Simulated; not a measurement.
## Electronic structure of InGa2As3 in real space

The calculation's input:

```
crystal:
  lattice:
    - [-2.0790793507, 2.0790793507, 8.8828413111]
    - [2.0790793507, -2.0790793507, 8.8828413111]
    - [2.0790793507, 2.0790793507, -8.8828413111]
  atoms:
    - { symbol: In, position: [0.75, 0.25, 0.5] }
    - { symbol: Ga, position: [0.4206255351, 0.9206255351, 0.5] }
    - { symbol: Ga, position: [0.0793744649, 0.5793744649, 0.5] }
    - { symbol: As, position: [0.8419963073, 0.8419963073, 0.0] }
    - { symbol: As, position: [0.5, 0.5, 0.0] }
    - { symbol: As, position: [0.1580036927, 0.1580036927, 0.0] }
basis:
  ecutwfc: 420
kpoints:
  mp_grid: { grid: [12, 12, 12] }
  band_path:
    path:
      - [[0.0, 0.0, 0.0], [0.0, 0.0, 0.5], [0.25, 0.25, 0.25], [0.0, 0.5, 0.0], [0.0, 0.0, 0.0], [0.5, 0.5, -0.5], [0.26369551, 0.73630449, -0.26369551]]
      - [[-0.26369551, 0.26369551, 0.26369551], [0.0, 0.0, 0.0]]
      - [[0.0, 0.0, 0.5], [-0.02739103, 0.02739103, 0.5]]
      - [[0.5, 0.5, -0.02739103], [0.5, 0.5, -0.5]]
    npoints: 14
hamiltonian:
  xc: pbe
scf:
  occupations: { method: gaussian, width: 0.1 }
  n_extra_bands: 15
output:
  forces: true
  stress: true
  eigenvalues: true
  populations: true
  dos: { projected: true, de: 0.02, nscf_kmesh: { grid: [15, 15, 15] } }
  bader: true
  write_density: true
  write_potential: true
  elf: true
  volumetric_format: npy
```

Run with:

```sh
dft run input.yaml --threads 1 --pin off --max-ram 2560MiB --backend cpu --events-out ev --progress --plain --runs-dir out
```

Below, planes, directions and counts refer to the conventional cell (a = 4.16 Å, b = 4.16 Å, c = 17.77 Å, α = 90.00°, β = 90.00°, γ = 90.00°).

Space group I-4m2; a structure generated by program, which may or may not match a known phase.

These are results of an electronic-structure code, DFT PBE, scalar-relativistic, plane waves, PAW, not measurements.

In a PAW calculation such maps are meaningful between the atoms, not at the nuclei.

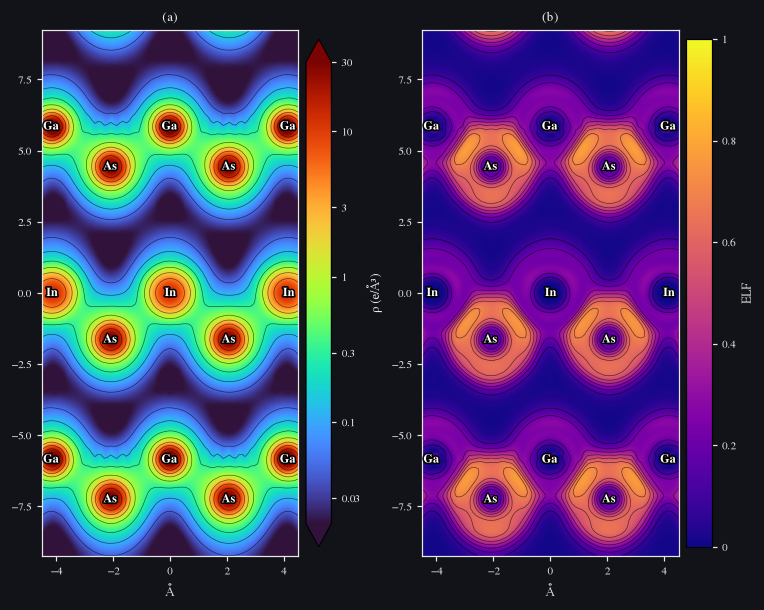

Figure 1. (a) valence electron density; (b) ELF on the (100) plane of the conventional cell.

**Read the bonding off the picture.**

The plane passes through In, Ga and As nuclei. Ga–As (2.50 Å): ρ at the midpoint is about 0.45 e/Å³; the ELF peaks at about 0.80 between the atoms. In–As (2.64 Å): ρ at the midpoint is about 0.4 e/Å³; the ELF peaks at about 0.75 between the atoms. Between the atoms the lowest density in this plane is 0.01 e/Å³.

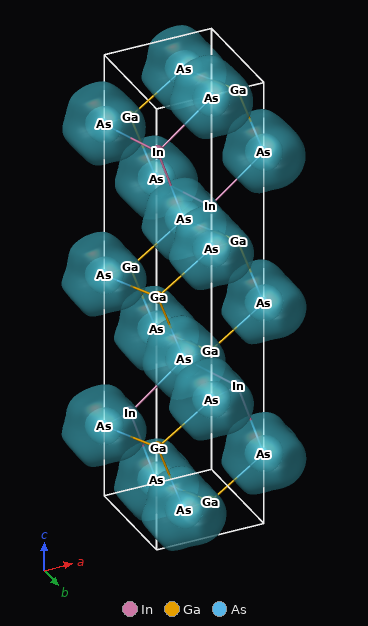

Figure 2. Isosurface of the ELF at 0.55 (cyan), seen at an oblique angle. Core shells and regions of very low density are left out. Sticks mark near contacts.

**What do the ELF domains correspond to?**

The surface consists of six regions on As in which the atom's valence shell and bonds are merged, counted in one cell of 12 atoms. Regions shared between cells count once.

**Metal or insulator at this level of theory?**

It has no gap at the Fermi level at this level of theory.

**Which way does charge flow, and how much by Bader's partition?**

Electrons move from In and Ga towards As. Bader charges: In +0.73, Ga +0.67 and As −0.69 e.

The PBE single point behind this (6 atoms in its input) needed 10 min on one thread of Arm Neoverse V1, with a peak memory of 1.7 GiB. The host was shared with other jobs. The program was a development build.
